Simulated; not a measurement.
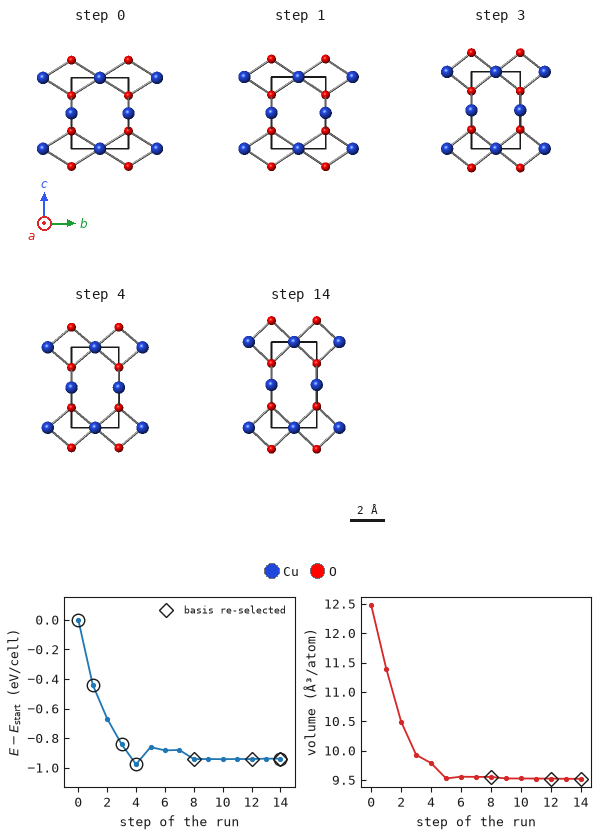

Frames of a relaxation of solid CuO (a generated structure, set up in P4_2/mmc), marked on the history of the run. A ball-and-stick model of the cell of the calculation, seen along the a axis.

The run lets cell and atoms move.

Method: Kohn-Sham DFT of a periodic cell, PBE, built-in PAW.

Input file:
```yaml
crystal:
  lattice:
    - [3.42205097, 0.0, 0.0]
    - [0.0, 3.42205097, 0.0]
    - [0.0, 0.0, 4.26046148]
  atoms:
    - { symbol: Cu, position: [0.0, 0.5, 0.0] }
    - { symbol: Cu, position: [0.5, 0.0, 0.5] }
    - { symbol: O, position: [0.0, 0.0, 0.25] }
    - { symbol: O, position: [0.0, 0.0, 0.75] }
hamiltonian:
  xc: pbe
  pseudopotentials: { kind: paw }
kpoints:
  mp_grid: { grid: [8, 8, 6] }
scf:
  occupations: { method: fermi_dirac, width: 0.05 }
output:
  forces: true
  stress: true
  eigenvalues: true
relax:
  f_tol: 0.01
  max_steps: 40
  cell: { stress_tol: 0.05, p_target: 30.0 }
```

Command:
```bash
dft run input.yaml --threads 2 --pin off --max-ram 5632MiB --backend cpu --events-out ev --progress --plain --runs-dir out
```

> What happens along the run?

The atoms keep their places relative to the cell (all moves are under 0.005 Å). The volume changes by −23.7 %, with a = b 3.422 → 2.719 Å (−20.5 %), c 4.260 → 5.151 Å (+20.9 %). Among the contacts that change: Cu–O 2.015 → 1.873 Å. Among the angles between lasting bonds that change: O–Cu–O 116.2° → 93.1°, Cu–O–Cu 116.2° → 93.1°, O–Cu–O 63.8° → 86.9°. The space group stays P4_2/mmc (No. 131). After 11 accepted moves (14 points after the start) the energy has fallen by 0.938 eV per cell of the calculation. With the target pressure of 30 GPa, the enthalpy E + pV changes by −3.149 eV per cell of the calculation. All forces vanish by symmetry, so only the cell relaxes. The pressure goes from −2.77 to 30.01 GPa. At 3 points the geometry stayed and the basis and grid were re-selected for the new cell (energy shift of 61.2 meV per cell of the calculation at most each time). The run took 28 s on 2 threads of Arm Neoverse V2, with other jobs on the host, peak memory 0.32 GiB. Energy changes below include the shifts from bases selected anew. From step 0 to 1: volume −8.6 %, energy −0.439 eV per cell of the calculation. From step 1 to 3: volume −12.9 %, energy −0.402 eV per cell of the calculation. From step 3 to 4: volume −1.4 %, energy −0.135 eV per cell of the calculation. From step 4 to 14: volume −2.7 %, energy +38.5 meV per cell of the calculation.

```json
{"step": "0", "E − E(0), meV/atom": "0.00", "pressure, GPa": "-2.77", "volume, Å³/atom": "12.473", "note": ""}
{"step": "1", "E − E(0), meV/atom": "-109.81", "pressure, GPa": "7.66", "volume, Å³/atom": "11.396", "note": ""}
{"step": "2", "E − E(0), meV/atom": "-167.07", "pressure, GPa": "20.89", "volume, Å³/atom": "10.491", "note": ""}
{"step": "3", "E − E(0), meV/atom": "-210.40", "pressure, GPa": "29.91", "volume, Å³/atom": "9.928", "note": ""}
{"step": "4", "E − E(0), meV/atom": "-244.18", "pressure, GPa": "28.91", "volume, Å³/atom": "9.788", "note": ""}
{"step": "5", "E − E(0), meV/atom": "-215.06", "pressure, GPa": "30.63", "volume, Å³/atom": "9.527", "note": ""}
{"step": "6", "E − E(0), meV/atom": "-220.52", "pressure, GPa": "29.90", "volume, Å³/atom": "9.557", "note": ""}
{"step": "7", "E − E(0), meV/atom": "-219.95", "pressure, GPa": "30.00", "volume, Å³/atom": "9.554", "note": ""}
{"step": "8", "E − E(0), meV/atom": "-235.26", "pressure, GPa": "31.96", "volume, Å³/atom": "9.554", "note": "same geometry, new basis"}
{"step": "9", "E − E(0), meV/atom": "-235.14", "pressure, GPa": "30.67", "volume, Å³/atom": "9.527", "note": ""}
{"step": "10", "E − E(0), meV/atom": "-235.48", "pressure, GPa": "29.94", "volume, Å³/atom": "9.527", "note": ""}
{"step": "11", "E − E(0), meV/atom": "-235.15", "pressure, GPa": "30.00", "volume, Å³/atom": "9.525", "note": ""}
{"step": "12", "E − E(0), meV/atom": "-235.24", "pressure, GPa": "30.03", "volume, Å³/atom": "9.525", "note": "same geometry, new basis"}
{"step": "13", "E − E(0), meV/atom": "-234.57", "pressure, GPa": "30.01", "volume, Å³/atom": "9.521", "note": ""}
{"step": "14", "E − E(0), meV/atom": "-234.55", "pressure, GPa": "30.01", "volume, Å³/atom": "9.521", "note": "same geometry, new basis"}
```
